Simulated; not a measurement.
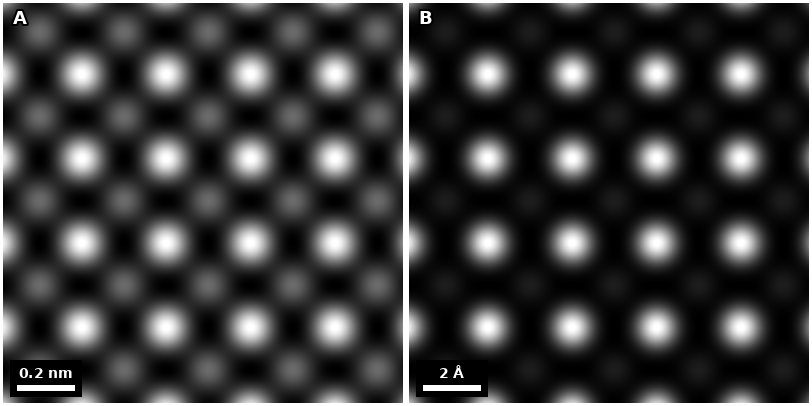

Two simulated images of the same area of InP (F-43m, No. 216) along [001], with a probe of 1.13 Å. One is incoherent Z contrast (Z^1.7 per atom), the other the projected potential of neutral atoms blurred by the probe (iDPC-like, thin sample). Brightness is counted from the darkest point of the image. Structure: the geometry given to an electronic-structure calculation, possibly off equilibrium; the starting structure was generated, so it need not be a known form of this composition.

### Which panel is which, and how can one tell?

B is the Z-contrast image and A the potential image. The columns of 1 P per repeat reach about 11 % of the brightest peak (1 In) in B but about 41 % in A, mainly since the potential grows much more slowly with atomic number.

Run time: the PBE single point behind this (2 atoms in its input) took 0.98 s on 4 threads of Arm Neoverse N1, with a peak memory of 0.31 GiB. The host was shared, and the program was a development build.
